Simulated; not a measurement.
System: BN.

Input file:

```
crystal:
  lattice:
    - [0.0, 2.4871776685, 3.8843011768]
    - [1.2205284571, 0.0, 3.8843011768]
    - [1.2205284571, 2.4871776685, 0.0]
  atoms:
    - { symbol: B, position: [0.8118022376, 0.8118022376, 0.1881977624] }
    - { symbol: B, position: [0.0618022376, 0.0618022376, 0.4381977624] }
    - { symbol: "N", position: [0.1881977624, 0.1881977624, 0.8118022376] }
    - { symbol: "N", position: [0.4381977624, 0.4381977624, 0.0618022376] }
basis:
  ecutwfc: 420
kpoints:
  mp_grid: { grid: [10, 10, 10] }
hamiltonian:
  xc: pbe
scf:
  occupations: { method: gaussian, width: 0.02 }
output:
  forces: true
  stress: true
  eigenvalues: true
  write_density: true
  write_potential: true
  elf: true
  volumetric_format: npy
relax:
  adjacent_minimum: "off"
  f_tol: 0.01
  max_steps: 80
  cell: { stress_tol: 0.05 }
```

Launched as:

```sh
dft run input.yaml --threads 1 --pin off --max-ram 2560MiB --backend cpu --events-out ev --progress --plain --runs-dir out
```

Below, planes, directions and counts refer to the conventional cell (a = 2.44 Å, b = 4.98 Å, c = 7.77 Å, α = 90.00°, β = 90.00°, γ = 90.00°).

The fields are those of the relaxed geometry.

Space group Fdd2; a structure generated by program, which may or may not match a known phase.

Method: DFT PBE, scalar-relativistic, plane waves, PAW.

> What will maps of the valence pseudo-density and electron localisation function show?

B–N (1.55 Å): ρ at the midpoint is about 1.5 e/Å³; the ELF peaks at about 0.90 between the atoms: a shared but strongly polarised pair.

> Metal or insulator at this level of theory?

It is gapped, with a Kohn–Sham gap of 4.2 eV on the k-point mesh (the band edges may lie off the mesh, which would make the gap smaller).

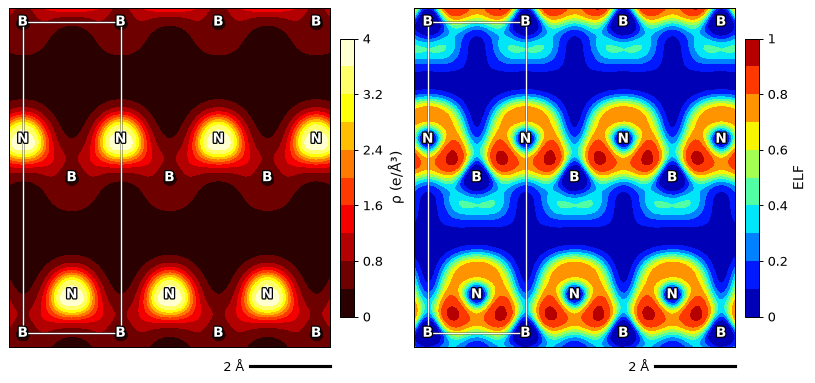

Computed valence pseudo-density and electron localisation function on the (010) plane of the conventional cell, in this order. 

Core electrons are frozen (PAW), and the valence fields are smoothed inside the atomic spheres.

The PBE cell relaxation behind this (4 atoms in its input) took 18 s of wall time on one thread of Arm Neoverse V2, with a peak memory of 0.36 GiB. The host was shared, so the time is rough. The program was a development build.
